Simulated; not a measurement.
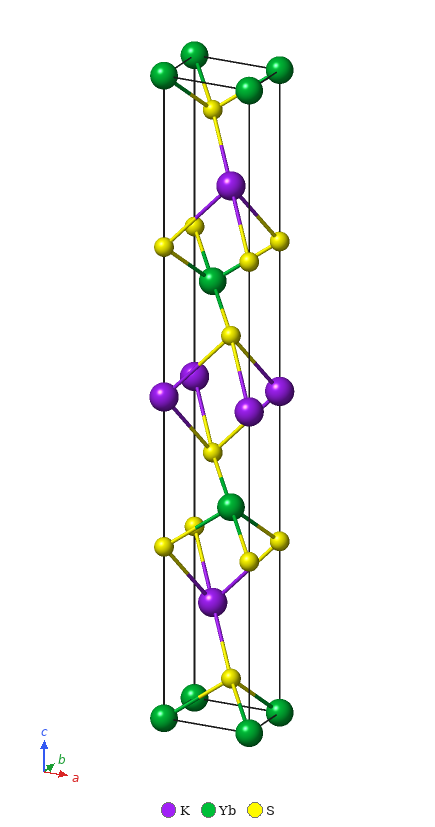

This ball-and-stick model is shown slightly off an axis. Thin lines show the conventional unit cell, with boundary atoms drawn in all their periodic places.

Q: Work out the formula from the picture.

A: KYbS$_{2}$. The cell holds 3 K, 3 Yb, 6 S, counting shared atoms by their share.

Q: Lattice type?

A: Rhombohedral (trigonal R) lattice; the crystal system is trigonal.

Q: What space-group symmetry does the structure have?

A: R-3m (No. 166), with K on 3b, Yb on 3a and S on 6c.

Q: Which textbook structure type do you recognise?

A: Α-NaFeO₂ type.

Q: What is the topology of the bonding, in broad terms?

A: With all bonds counted the structure is a three-dimensional framework. Leaving out the bonds to K, what remains is YbS2 layers parallel to (001).

The structure was taken from a structure type known for this compound. Earlier steps of the study, as a rule a relaxation of our own, may have changed the cell and positions, so they can lie some per cent off the listed ones. It went into a calculation with the program.

Cost: the PBE+U single point behind this (4 atoms in its input) took 9 s of wall time on 4 threads of Arm Neoverse V1, with a peak memory of 0.6 GiB. Launch command: `dft run input.yaml --threads 4 --pin off --max-ram 9216MiB --backend cpu --events-out ev --progress --plain --runs-dir out`. The host was shared, and the program was a development build.
